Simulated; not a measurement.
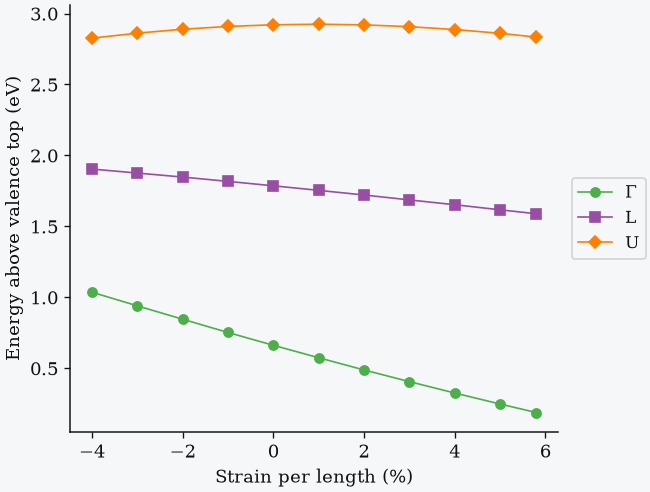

Lowest conduction level at each named k point, counted from the valence-band top at Γ. The names follow the standardised cell of this lattice; in reduced coordinates of the cell that was run, L is (0, 0, 0.5) and U is (−0.375, −0.375, 0.25).

System: zincblende CdTe, space group F-43m (No. 216), 2 atoms in the primitive cell, relaxed with r2SCAN; unstrained, cubic a = 6.560 Å. All lengths are scaled by the strain listed; symmetry fixes the atoms. Points keep the names and reduced coordinates of the unstrained primitive cell. Level of theory: PBE, built-in PAW set, no spin polarisation, no spin-orbit coupling, 6×6×6 k mesh, 420 eV cutoff, Fermi-Dirac smearing of 0.02 eV.

Q: How does each level move from −4 % to +5.8 %?

A: Γ falls by 0.85 eV, L falls by 0.31 eV and U goes from 2.83 through a maximum of 2.92 eV near +1 % to 2.83 eV.

Q: How fast do the levels move with strain?

A: Straight lines through the points have slopes of −87 at Γ and −32 at L (meV for each 1 % of strain). No slope is given for U, where the curve bends too much.

Q: Which of these conduction levels is lowest, and does that change?

A: The lowest is the one at Γ, over the whole range, so among these points the gap stays direct.

The values:
```csv
strain,Γ (eV),L (eV),U (eV)
−4 %,1.04,1.90,2.83
−3 %,0.94,1.88,2.86
−2 %,0.85,1.85,2.89
−1 %,0.75,1.82,2.91
0 %,0.66,1.79,2.92
+1 %,0.57,1.75,2.92
+2 %,0.49,1.72,2.92
+3 %,0.41,1.69,2.91
+4 %,0.33,1.65,2.89
+5 %,0.25,1.62,2.86
+5.8 %,0.19,1.59,2.83
```

LDA, GGA and most meta-GGA functionals understate gaps. Spin-orbit coupling is left out, which matters for Te. X is left out: the lowest level there has a kink along the series, as when two levels cross.

Run times: 11 timed runs behind this (PBE single point; inputs of 2 atoms) took 0.55 to 3.1 s of wall time each (median 1.3 s), on 2 to 4 threads of various AMD EPYC and Intel Xeon processors (where recorded). Launch command of the longest: `dft run input.yaml --threads 4 --pin off --max-ram 4608MiB --backend cpu --events-out ev --progress --plain --runs-dir out`. Some hosts were shared with other jobs. The program was a development build.
